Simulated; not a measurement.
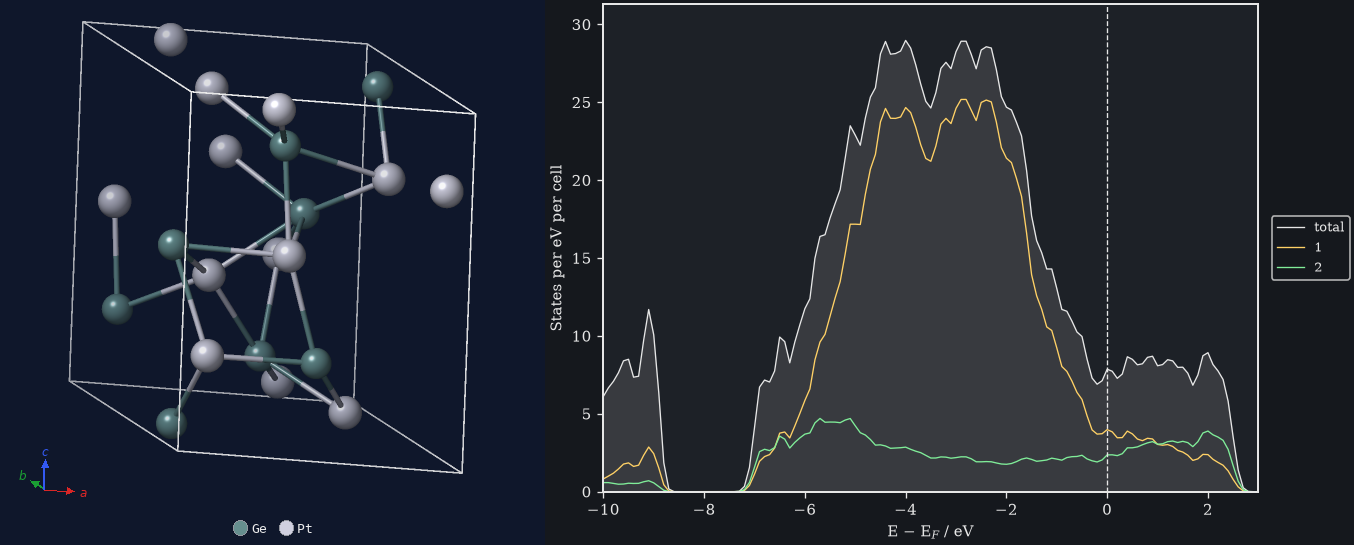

Density of states, beside the structure. Energies are counted from the Fermi level. The partial curves are projected on Löwdin-orthogonalised atomic shells.

Structure: Ge2Pt3, space group P1, 20 atoms in the cell; a = 6.40 Å, b = 6.75 Å, c = 8.57 Å, α = 84.37°, β = 87.14°, γ = 110.18°.

Method: DFT PBE, scalar-relativistic, plane waves, PAW, no spin polarisation, 6×5×5 k mesh, Gaussian smearing of 0.1 eV.

**Assign each number in the legend. The candidates: Ge 4p, Pt 5d.**

1 is Pt 5d; 2 is Ge 4p.

**Metal or insulator, and how many states lie at the Fermi level?**

It is a metal. The density of states at the Fermi level is about 7.4 per eV and cell (mean within 0.25 eV), or 0.37 per atom.

Spin-orbit coupling is left out, which matters for Pt.

Time and hardware: the PBE single point behind this (20 atoms in its input) took 64 s (wall time) on 4 threads of AMD EPYC 9R45 (Zen 5), with a peak memory of 3.7 GiB. The host was shared, so the time is rough. The program was a development build.
